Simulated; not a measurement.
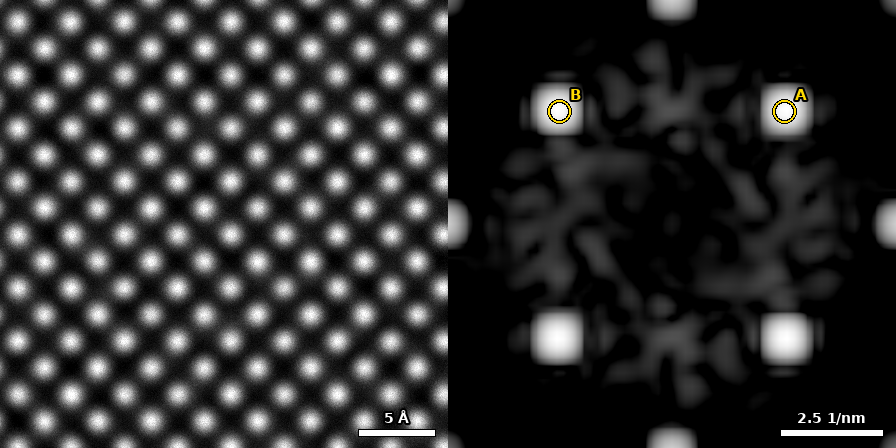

HAADF-like image of Tl (Fd-3m, No. 227) along [001]. The image is simulated as a sum over atoms of Z^1.7, blurred by a 1.23 Å probe (no channelling). The probe carries 15 % of its weight in a tail 2.5 times as wide. Shot noise and the speckle of an amorphous layer were added. Structure used: the end point of a relaxation with DFT, PBE, plane waves (420 eV) with PAW, scalar-relativistic; the starting structure was generated, so it need not be a known form of this composition.

The right panel is the modulus of the image's Fourier transform on a logarithmic scale.

a = 7.132 Å, b = 7.132 Å, c = 7.132 Å, α = 90.00°, β = 90.00°, γ = 90.00°

Index the marked spots and give their plane spacings (the zone axis points at the viewer; indices equivalent by symmetry, or all signs reversed, are as good).

Answer. A: (-2 -2 0), d = 2.52 Å; B: (2 -2 0), d = 2.52 Å. A and B enclose 90°, and every spot obeys the zone law hu + kv + lw = 0 for [001].

The PBE relaxation behind this (2 atoms in its input) took 22 s (wall time) on one thread (processor not recorded). The program was a development build.
